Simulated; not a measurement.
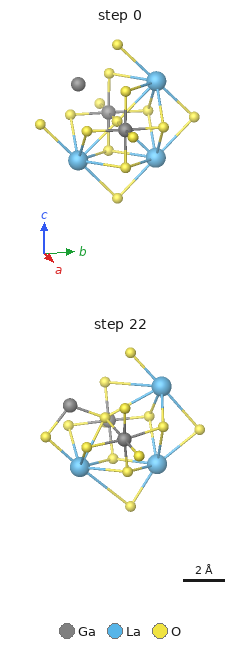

The structure of a defect cell of composition Ga$_{8}$La$_{8}$O$_{24}$ before (top) and after (bottom) a relaxation, at one scale.

A ball-and-stick model of the atoms within 4.2 Å of the atom that moves most (axes of the cell of the calculation), seen slightly off an axis.

Method: DFT, PBEsol, PAW, plane waves.

Input file:
```yaml
crystal:
  lattice:
    - [7.729308, 0.000000, 0.000000]
    - [0.000000, 7.729308, 0.000000]
    - [0.000000, 0.000000, 7.729308]
  atoms:
    - { symbol: Ga, position: [0.996730, 0.998016, 0.999363] }
    - { symbol: Ga, position: [0.251908, 0.248081, 0.745496] }
    - { symbol: Ga, position: [0.250540, 0.751522, 0.251194] }
    - { symbol: Ga, position: [0.248913, 0.744484, 0.750884] }
    - { symbol: Ga, position: [0.751836, 0.248987, 0.250930] }
    - { symbol: Ga, position: [0.753267, 0.247470, 0.750772] }
    - { symbol: Ga, position: [0.744327, 0.751007, 0.251019] }
    - { symbol: Ga, position: [0.750307, 0.751174, 0.749047] }
    - { symbol: La, position: [0.999543, 0.996844, 0.504278] }
    - { symbol: La, position: [0.002550, 0.503693, 0.996340] }
    - { symbol: La, position: [0.000785, 0.500674, 0.497994] }
    - { symbol: La, position: [0.499783, 0.994326, 0.002037] }
    - { symbol: La, position: [0.500576, 0.000523, 0.499269] }
    - { symbol: La, position: [0.501222, 0.500938, 0.000891] }
    - { symbol: La, position: [0.500607, 0.497553, 0.503415] }
    - { symbol: La, position: [0.247292, 0.252364, 0.253270] }
    - { symbol: O, position: [0.254439, 0.250762, 0.997448] }
    - { symbol: O, position: [0.249993, 0.250396, 0.499080] }
    - { symbol: O, position: [0.244929, 0.750623, 0.999136] }
    - { symbol: O, position: [0.250884, 0.744517, 0.502511] }
    - { symbol: O, position: [0.755630, 0.251098, 0.005409] }
    - { symbol: O, position: [0.751640, 0.246882, 0.502535] }
    - { symbol: O, position: [0.750308, 0.749909, 0.999354] }
    - { symbol: O, position: [0.751058, 0.749209, 0.504686] }
    - { symbol: O, position: [0.002238, 0.251565, 0.246039] }
    - { symbol: O, position: [0.999333, 0.249613, 0.746063] }
    - { symbol: O, position: [0.997338, 0.751555, 0.247711] }
    - { symbol: O, position: [0.995520, 0.751485, 0.749763] }
    - { symbol: O, position: [0.494296, 0.251603, 0.251287] }
    - { symbol: O, position: [0.496063, 0.245487, 0.752230] }
    - { symbol: O, position: [0.498566, 0.747914, 0.251859] }
    - { symbol: O, position: [0.502839, 0.751698, 0.747517] }
    - { symbol: O, position: [0.251536, 0.003421, 0.250173] }
    - { symbol: O, position: [0.249766, 0.999286, 0.749395] }
    - { symbol: O, position: [0.252378, 0.503682, 0.250150] }
    - { symbol: O, position: [0.247895, 0.497261, 0.750968] }
    - { symbol: O, position: [0.750124, 0.003561, 0.252671] }
    - { symbol: O, position: [0.748174, 0.000277, 0.745831] }
    - { symbol: O, position: [0.746156, 0.496875, 0.249835] }
    - { symbol: O, position: [0.748779, 0.504078, 0.748889] }
  symmetry: { detect: false }
kpoints:
  mp_grid: { grid: [1, 1, 1], shift: [0.25, 0.25, 0.25] }
hamiltonian:
  xc: pbesol
scf:
  occupations: { method: fermi_dirac, width: 0.01 }
relax:
  f_tol: 0.03
  max_steps: 80
  escape_saddle: false
  adjacent_minimum: "off"
output:
  forces: true
  eigenvalues: true
  populations: true
```

Launched with:
```bash
dft run in.yaml --threads 8 --pin off --max-ram 13300MiB --runs-dir r --events-out ev --progress --plain
```

Question: What changed between the two?

Answer: The largest move is that of O26, 0.93 Å along [0 −1 1]. By element the largest moves are O 0.93 Å, Ga 0.72 Å, La 0.56 Å. The lattice vectors keep their values. Among the contacts that change: Ga1–O26 2.760 → 1.862 Å, La11–O26 2.728 → 3.621 Å, La10–O17 2.759 → 3.633 Å, Ga1–O28 2.712 → 1.955 Å. New near contacts form: Ga1–O26 (2.76 → 1.86 Å), Ga1–O28 (2.71 → 1.96 Å). Near contacts open: La10–O17 (2.76 → 3.63 Å), La11–O26 (2.73 → 3.62 Å). Bond angles that change, for instance: Ga2–O26–Ga6 178.7° → 131.7°, La9–O26–La10 179.0° → 142.4°, Ga6–O26–La9 90.4° → 79.8°. Over 22 geometry steps the energy falls by 14.142 eV per cell of the calculation. Largest force component: 8.2 eV/Å at the start, 0.0099 eV/Å at the end. Cost: 47 s on 8 threads of Intel(R) Xeon(R) 6975P-C, peak memory 1 GiB.

Limits of the set-up: the periodic images lie only 7.7 Å apart, so the values are limited by the cell's size.
